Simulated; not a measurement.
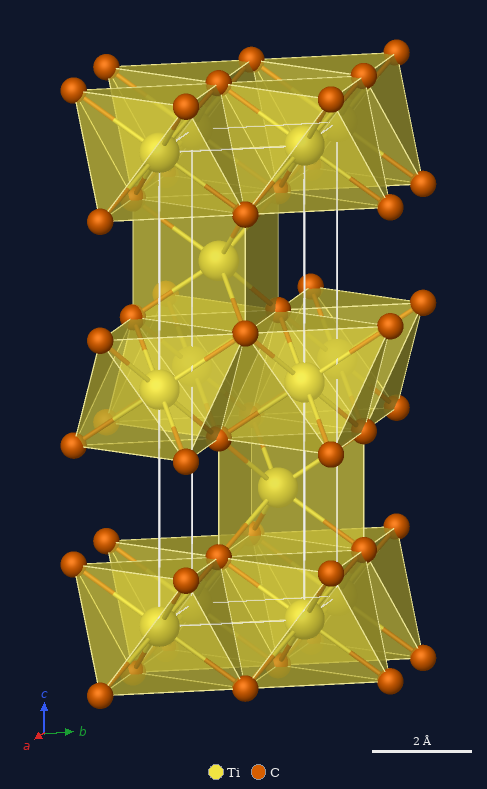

The crystal in a polyhedral representation, seen slightly off an axis. Thin lines show the conventional unit cell, with boundary atoms drawn in all their periodic places. A few atoms beyond the faces are included.

TiC, space group P6_3/mmc (No. 194), a = 3.101 Å, b = 3.101 Å, c = 9.783 Å, α = 90.00°, β = 90.00°, γ = 120.00°. The cell started as a structure type filled with these elements by a generator (whether the compound takes this form wasn't checked). Earlier steps of the study may have refined or changed the cell and positions. It was run through an electronic-structure code as a DFT input.

This one geometry was computed with an electronic-structure code (DFT, plane waves, PAW) at three levels of theory: r2SCAN, LDA and PBE.

**Which level gives the highest pressure at this volume, and what does that say about its equilibrium volume?**

Highest: PBE (0.0 GPa), which points to the largest equilibrium volume. Lowest, with the smallest volume: LDA (-12.7 GPa). Levels within 0.5 GPa of each other can't be told apart.

**How does the band gap change with the level of theory?**

All levels give a metal.

**Collect the results in a table.**

| level | cutoff (eV) | k-mesh of the run's cell | gap (eV) | pressure (GPa) |
| --- | --- | --- | --- | --- |
| r2SCAN | 500 | 12×12×4 | metal | -1.0 |
| LDA | 420 | 12×12×4 | metal | -12.7 |
| PBE | 420 | 12×12×4 | metal | 0.0 |

Gaps are taken on the k-mesh, the band path or extra points of each run.

Wall time of the runs with 8 atoms in the input: LDA single point, 2 min; PBE single point, 2.2 min; r2SCAN single point, 2.9 min. They ran on one thread of Intel Xeon Platinum 8259CL (Skylake/Cascade Lake). Launch command: `dft run input.yaml --threads 1 --pin off --max-ram 2048MiB --backend cpu --events-out ev --progress --plain --runs-dir out`. The times give a sense of scale, and aren't a controlled comparison. The hosts were shared, and the program was a development build.
